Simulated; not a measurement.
Co (Fd-3m, No. 227): coordinates from a relaxation with DFT, LDA (PW92), plane waves (420 eV) with PAW, scalar-relativistic; the starting structure was generated, so it need not be a known form of this composition.

```
Co
1.0
     4.78996    0.00000    0.00000
     0.00000    4.78996    0.00000
     0.00000    0.00000    4.78996
Co
8
Direct
  0.75000 0.75000 0.75000
  0.00000 0.50000 0.00000
  0.75000 0.25000 0.25000
  0.00000 0.00000 0.50000
  0.25000 0.75000 0.25000
  0.50000 0.50000 0.50000
  0.25000 0.25000 0.75000
  0.50000 0.00000 0.00000
```

Question: What will a Z-contrast image along [111] show? Simulation: incoherent imaging, intensity Z^1.7 per atom, probe width 1.07 Å, thin sample. The probe carries 25 % of its weight in a tail 2.5 times as wide. The display is stretched by a gamma of 0.65; percentages refer to the linear signal. Shot noise and the speckle of an amorphous layer were added.

Answer: The columns repeat on a hexagonal net with a repeat of 1.96 Å (plane group p6mm). All columns are alike (Co). The shortest distance between visible columns is 1.96 Å in projection. Along the beam the structure repeats every 8.30 Å (by the cell; the image doesn't show it).

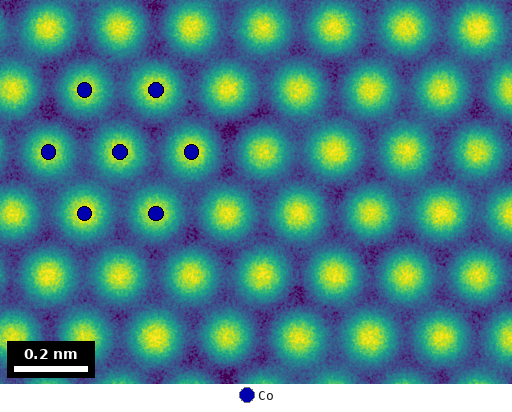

The simulated image, with the columns of the model marked in one corner.

Run time: the run behind this (2 atoms in its input) took 46 s of wall time on 2 threads of Arm Neoverse V1. The host was shared, and the program was a development build.
